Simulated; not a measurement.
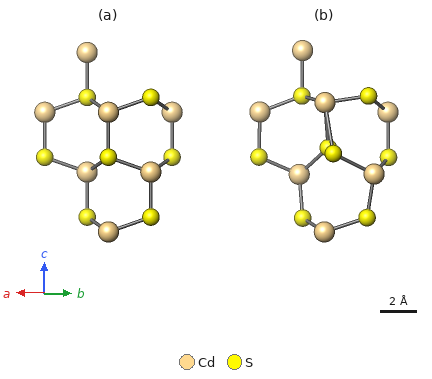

Left: perfect CdS. Right: the same region with one point defect, after relaxing the atoms in a supercell of 96 sites. Style: ball-and-stick. Shown: the atoms within 5.4 Å of one point, in a slice 4.2 Å thick across the line of sight, along [110].

Computed with DFT, PBEsol, PAW, plane waves. Settings: plane-wave cutoff 420 eV; k-point mesh 1 × 1 × 1; mesh shifted by (0.25, 0.25, 0.25); collinear spin. Fermi-Dirac smearing of 0.01 eV. A uniform background neutralises the charged cell. The axes drawn are those of the host's conventional cell.

**What kind of defect was made?**

An extra sulfur atom is put between the host's atoms (an interstitial).

The charge state of the cell is +1.

**How does the lattice respond?**

The S atom starts at a place that has, in the undisturbed host, about 6 S at 2.69 to 3.17 Å, 6 Cd at 2.69 to 3.17 Å around it and ends with 1 S at 2.04 Å. Of the host's atoms, a sulfur atom moves furthest from its site, by 1.09 Å. The S atom itself moves about 1.57 Å from where it was put, the exact value depending on how a shift of the host is counted. The cell's net moment is 1.00 μB.

Limits of the set-up: the cell is charged, on a uniform background, and energies carry no finite-size correction.

Time and hardware: the PBEsol relaxation behind this (97 atoms in its input) took 52 s of wall time on one NVIDIA GB200 GPU, with 8 threads of Arm Neoverse V2. The command was `dft run in.yaml --threads 8 --pin off --max-ram 118750MiB --runs-dir r --events-out ev --progress --plain --backend cuda --devices 0, --max-vram 170GiB`. The machine was shared, so the time is rough. The program was a development build.
